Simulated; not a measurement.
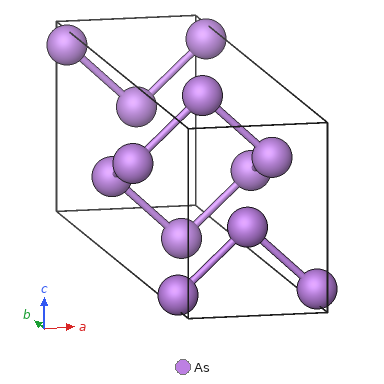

System: As, space group Cmce (No. 64). The picture shows the conventional cell.

Starting cell:
```yaml
crystal:
  lattice:
    - [1.84442, -7.52419, 0.00000]
    - [1.84442, 7.52419, 0.00000]
    - [0.00000, 0.00000, 4.99649]
  atoms:
    - { symbol: As, position: [0.07925, 0.92075, 0.92077] }
    - { symbol: As, position: [0.57925, 0.42075, 0.57923] }
    - { symbol: As, position: [0.92075, 0.07925, 0.07923] }
    - { symbol: As, position: [0.42075, 0.57925, 0.42077] }
```

Calculation: plane-wave DFT, scalar-relativistic PAW made under PBE with cores redone for the functional, no dispersion; the given relaxed cell is scaled uniformly, energy at zero smearing counts from the unscaled cell, pressure at the given Fermi-Dirac smearing is positive in compression. Level: RPBE, no spin polarisation.

```
       setting    value
   wave cutoff   420 eV
smearing width   0.1 eV
        k mesh  10×10×7
```

V(given) is 34.67 Å³/atom.

Predict the energy change per atom and pressure against V/V(given). The V/V(given) takes the values 0.88, 0.92, 0.96, 1.00, 1.04, 1.08, 1.12.

A third-order Birch–Murnaghan fit gives V0 = 34.68 Å³/atom, B0 = 38.2 GPa and B′ = 4.2. The energy change per atom is 74.74 meV at V/V(given) 0.88 and 48.65 meV at 1.12; the lowest computed point is at V/V(given) 1.00 (0.00 meV). The pressure falls from 6.42 GPa at V/V(given) 0.88 to −3.40 GPa at 1.12, and changes sign near 1.00.

```
V/V(given)  energy change per atom (meV)  pressure (GPa)
      0.88                         74.74            6.42
      0.92                         30.81            3.82
      0.96                          7.20            1.71
      1.00                          0.00            0.01
      1.04                          6.10           -1.37
      1.08                         23.00           -2.49
      1.12                         48.65           -3.40
```

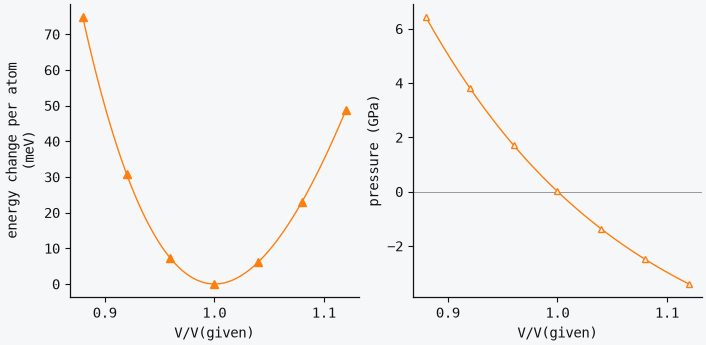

Keep in mind: bonds stretch with the cell, so the curve is stiffer than the relaxed crystal; no dispersion: the cell expands far past the measured one.

Run times: 7 timed runs behind this (RPBE equation of state; inputs of 4 atoms) took 11 to 20 s of wall time each (median 12 s), on 2 threads of Arm Neoverse V2. The hosts were shared, and the program was a development build.
